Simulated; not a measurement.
**Ga₄BiAs₃: density, localisation and related maps**

Input

```
crystal:
  lattice:
    - [-2.7325634493, 2.7325634493, 5.4855783016]
    - [2.7325634493, -2.7325634493, 5.4855783016]
    - [2.7325634493, 2.7325634493, -5.4855783016]
  atoms:
    - { symbol: Ga, position: [0.7314787914, 0.7314787914, 0.0] }
    - { symbol: Ga, position: [0.2685212086, 0.2685212086, 0.0] }
    - { symbol: Ga, position: [0.0, 0.5, 0.5] }
    - { symbol: Ga, position: [0.5, 0.0, 0.5] }
    - { symbol: Bi, position: [0.0, 0.0, 0.0] }
    - { symbol: As, position: [0.5, 0.5, 0.0] }
    - { symbol: As, position: [0.25, 0.75, 0.5] }
    - { symbol: As, position: [0.75, 0.25, 0.5] }
kpoints:
  mp_grid: { grid: [6, 6, 6] }
hamiltonian:
  xc: r2scan
  dispersion: rvv10
scf:
  occupations: { method: fermi_dirac, width: 0.03 }
relax:
  f_tol: 0.01
  cell: {}
  max_steps: 120
output:
  write_density: true
  write_potential: true
  elf: true
  volumetric_format: npy
```

Launched as:

```sh
dft run input.yaml --threads 4 --pin off --max-ram 4608MiB --backend cpu --events-out ev --progress --plain --runs-dir out
```

Below, planes, directions and counts refer to the conventional cell (a = 5.47 Å, b = 5.47 Å, c = 10.97 Å, α = 90.00°, β = 90.00°, γ = 90.00°).

The fields are those of the run's last geometry, not of the input's.

Space group I4/mmm; a cell that goes back to a database of computed crystals (as listed there, or changed since), not necessarily the ambient phase; started from the Y4SiS3-139 prototype, which need not be the ambient phase.

Method: DFT, r2SCAN+rVV10, plane waves, PAW.

The density is the valence pseudo-density of a PAW calculation; it isn't the true density close to the nuclei.

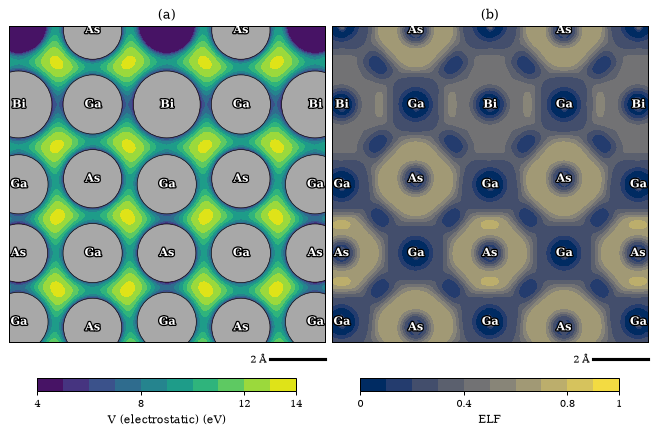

Figure 1. (a) electrostatic potential (local pseudopotential plus Hartree) felt by an electron; (b) electron localisation function on the (010) plane of the conventional cell. Grey discs cover the atomic cores in the potential map.

Question: What do the fields say about this system?

Answer: Atoms in the plane: Ga, Bi and As.
Ga–As (2.54 Å): the ELF peaks at about 0.70 between the atoms.
Ga–Bi (2.74 Å): the ELF reaches about 0.55 near the midpoint.
Ga–As (2.74 Å): the ELF is about 0.60 at the midpoint.
Ga–Bi (2.95 Å): the ELF is about 0.50 at the midpoint.
Outside the cores the potential energy rises away from the atoms and is highest about 1.9 Å from the nearest atoms; its zero is arbitrary.

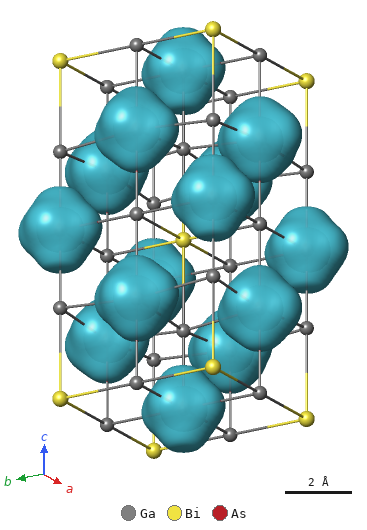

Figure 2. Isosurface of the ELF at 0.6 (cyan), seen at an oblique angle. Core shells and regions of very low density are left out. Sticks mark near contacts.

Question: What do the ELF domains correspond to?

Answer: The surface consists of six regions on As in which the atom's valence shell and bonds are merged, counted in one cell of 16 atoms. Any copies at cell faces, edges or corners count once.

Cost: the r2SCAN+rVV10 relaxation behind this (8 atoms in its input) took 94 s of wall time on 4 threads of AMD EPYC 7R43 (Zen 3), with a peak memory of 1.8 GiB. The host was shared, and the program was a development build.
